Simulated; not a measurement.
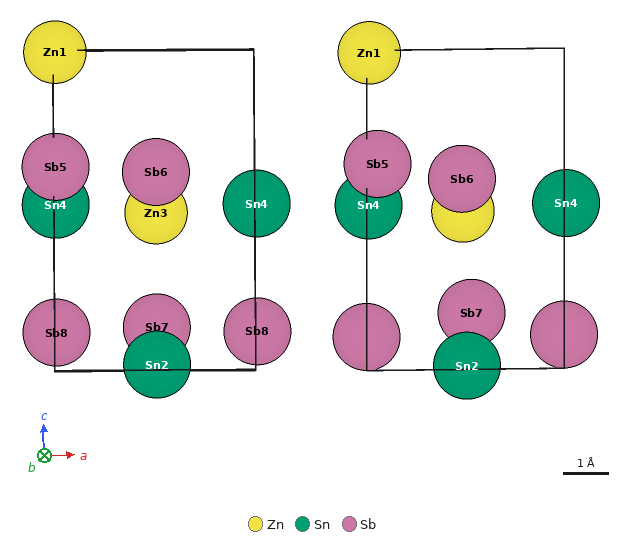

Two geometries of crystalline ZnSnSb2 (a generated structure, set up in P1), drawn at one scale. One is the start of a relaxation, the other its converged end. The picture is a spheres-only view of the cell of the calculation, seen along the b axis.

The calculation used DFT, PBEsol, plane waves, PAW. Set-up: plane-wave cutoff 420 eV; k-point mesh 4 × 2 × 4; occupations fermi dirac; smearing width 0.05 eV; no spin polarisation; cell and atoms relaxed; force threshold 0.01 eV/Å; at most 120 steps.

Q: Which one is relaxed?

A: The left one is the relaxed one. Case: shaken. The largest move relative to the cell is that of Sb7, 0.31 Å roughly along [−1 0 −2]. By element the largest moves are Sb 0.31 Å, Zn 0.24 Å, Sn 0.15 Å. Cell: a 4.456 → 4.533 Å (+1.7 %), b 7.573 → 7.581 Å (+0.1 %), c 7.223 → 7.229 Å (+0.1 %), α 89.7° → 90.0°, β 89.3° → 90.0°. Volume +2.0 %. Some distances before and after: Zn3–Sb5 2.310 → 2.626 Å, Zn3–Sb7 2.313 → 2.590 Å, Zn3–Sb5 (another image) 2.856 → 2.626 Å, Sn2–Sb7 3.013 → 2.797 Å. Among the angles between lasting bonds that change: Sn2–Sb7–Zn3 117.3° → 105.2°, Sb5–Zn1–Sb7 123.8° → 112.1°, Sb6–Zn3–Sb7 100.9° → 112.4°. The space group (tolerance 0.01 Å) goes from P1 (No. 1) to Pmn2_1 (No. 31). The energy falls by 140 meV per atom in 5 accepted moves (6 points after the start). Largest force component: 3.5 eV/Å at the start, 0.0073 eV/Å at the end. The pressure goes from 2.50 to 0.01 GPa. At 1 point the geometry stayed and the basis and grid were re-selected for the new cell (energy shift of 0.1 meV per atom at most each time).

Limits of the set-up: the k-point mesh may be coarse for a cell with partly filled bands.

Run time: the PBEsol relaxation behind this (8 atoms in its input) needed 22 s of wall time on 4 threads of Intel Xeon 6975P-C (Granite Rapids), with a peak memory of 0.84 GiB. Launch command: `dft run input.yaml --threads 4 --pin off --max-ram 4608MiB --backend cpu --events-out ev --progress --plain --runs-dir out`. The host was shared with other jobs. The program was a development build.
